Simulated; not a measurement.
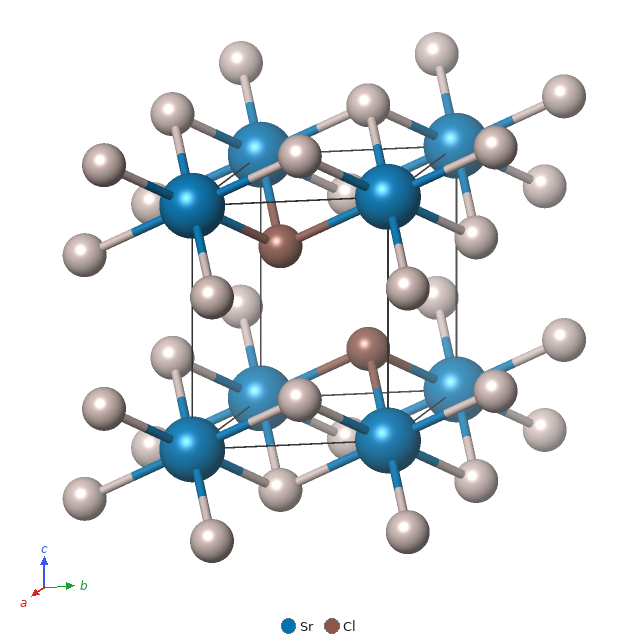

The figure gives a ball-and-stick picture of the atoms, viewed slightly off an axis. The unit cell is drawn as a box. The bonded neighbours beyond the faces are included, in fainter colours.

SrCl$_{2}$, a = 4.407 Å, b = 4.386 Å, c = 5.596 Å, α = 90.00°, β = 90.00°, γ = 119.51°. Strictly the space group is P-1 (No. 2, within 0.01 Å). It is a distorted form of a primitive hexagonal structure, space group P-3m1 (No. 164) within 0.25 Å: cadmium iodide (CdI₂, 1T) type. The cell started as a structure type filled with these elements by a generator (whether the compound takes this form wasn't checked). The cell was then strained or its atoms displaced on purpose. It was the input of a calculation with the program.

This one geometry was computed with an electronic-structure code (DFT, plane waves, PAW) at three levels of theory: r2SCAN, HSE06 and PBE.

Question: How does the band gap change with the level of theory?

Answer: PBE: a gap of 5.16 eV, direct; r2SCAN: a gap of 5.79 eV, direct; HSE06: a gap of 6.45 eV, direct.

Question: Collect the results in a table.

Answer:
| level | cutoff (eV) | k-mesh of the run's cell | gap (eV) | pressure (GPa) |
| --- | --- | --- | --- | --- |
| r2SCAN | 500 | 6×6×6 | 5.79 | 0.6 |
| HSE06 | 420 | 6×6×4 | 6.45 | 0.8 |
| PBE | 420 | 6×6×6 | 5.16 | 1.2 |

Gaps are taken on the k-mesh, the band path or extra points of each run.

Wall-clock times with 3 atoms in the input: PBE single point, 3.1 s; r2SCAN single point, 8.3 s; HSE06 single point, 86 s. They ran on 4 threads (processor not recorded). This isn't a like-for-like benchmark. The program was a development build.
